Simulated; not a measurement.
PtS

The calculation's input:

```
crystal:
  lattice:
    - [3.73894092, 0.0, 0.0]
    - [-1.86947046, 3.2380178199, 0.0]
    - [0.0, 0.0, 11.1419984071]
  atoms:
    - { symbol: Pt, position: [0.0, 1.0, 0.0], spin: 2.0 }
    - { symbol: Pt, position: [0.0, 1.0, 0.25], spin: 2.0 }
    - { symbol: S, position: [0.3333333333, 0.6666666667, 0.125] }
    - { symbol: S, position: [0.6666666667, 0.3333333333, 0.375] }
    - { symbol: Pt, position: [0.0, 1.0, 0.5], spin: -2.0 }
    - { symbol: Pt, position: [0.0, 1.0, 0.75], spin: -2.0 }
    - { symbol: S, position: [0.3333333333, 0.6666666667, 0.625] }
    - { symbol: S, position: [0.6666666667, 0.3333333333, 0.875] }
basis:
  ecutwfc: 420
  ecutrho_ratio: 4
kpoints:
  mp_grid: { grid: [10, 10, 3] }
hamiltonian:
  xc: pbe
scf:
  occupations: { method: gaussian, width: 0.05 }
output:
  forces: true
  stress: true
  eigenvalues: true
  populations: true
  write_density: true
  write_potential: true
  elf: true
  volumetric_format: npy
magnetization:
  spin_polarized: true
```

Run with:

```sh
dft run input.yaml --threads 2 --pin off --max-ram 2662MiB --backend cpu --events-out ev --progress --plain --runs-dir out
```

Space group P6₃/mmc; started from the NiAs prototype, which need not be the ambient phase; the program warned that a starting moment wasn't kept; spin-polarised, but the moments vanished.

All numbers below come from DFT PBE, scalar-relativistic, plane waves, PAW.

The density is the valence pseudo-density of a PAW calculation; it isn't the true density close to the nuclei.

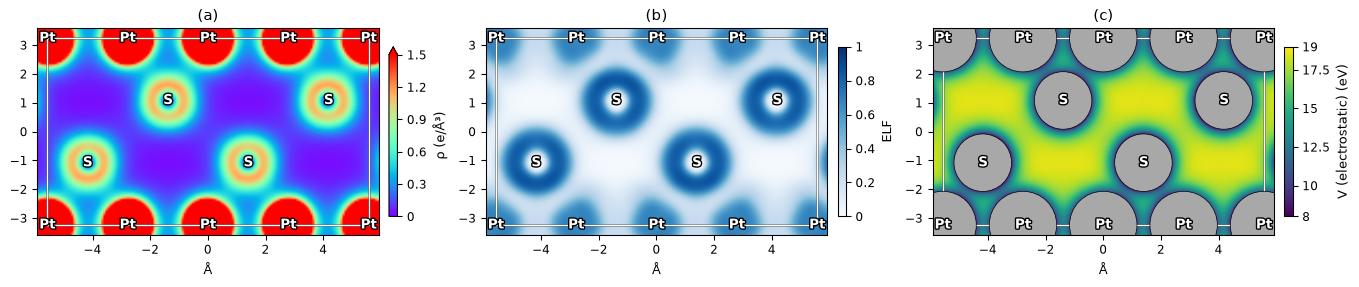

Figure 1. (a) valence charge density (pseudo); (b) electron localisation function; (c) electrostatic potential energy of an electron on the (110) plane of the calculation cell. Grey discs cover the atomic cores in the potential map.

**What does the map show?**

- Atoms in the plane: Pt and S.
- Pt–S (2.57 Å): ρ is about 0.46 e/Å³ halfway; the ELF peaks at about 0.85 in the valence shell of S, 0.8 Å from its nucleus, and drops to about 0.25 between the two atoms.
- Between the atoms the lowest density in this plane is 0.03 e/Å³.
- The features right at Pt lie inside the PAW spheres, where the map follows smoothed inner orbitals and isn't to be read closely.
- Outside the cores the potential energy rises away from the atoms and is highest about 2.2 Å from the nearest atoms; its zero is arbitrary.

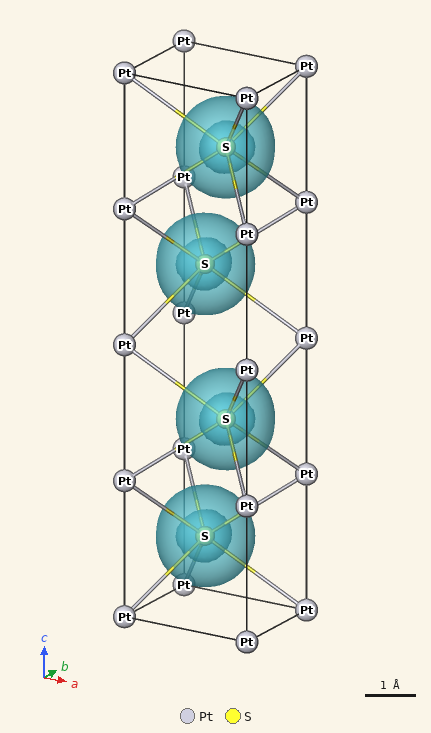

Figure 2. Isosurface of the electron localisation function at 0.7 (cyan), seen slightly off an axis. Core shells and regions of very low density are left out. Sticks mark near contacts.

**Where are the electrons localised?**

At this value the surface marks out four regions wrapped around S (the valence shell of each), counted in one cell of 8 atoms. Any copies at cell faces, edges or corners count once.

**Does the calculation make it a metal, or give it a gap?**

It has no gap at the Fermi level in this calculation; for some compounds with open d or f shells that is a failure of the functional, or of the magnetic order tried, and not a property.

Cost: the PBE single point behind this (8 atoms in its input) took 26 s of wall time on 2 threads of AMD EPYC 9R45 (Zen 5), with a peak memory of 0.82 GiB. The host was shared, so the time is rough. The program was a development build.
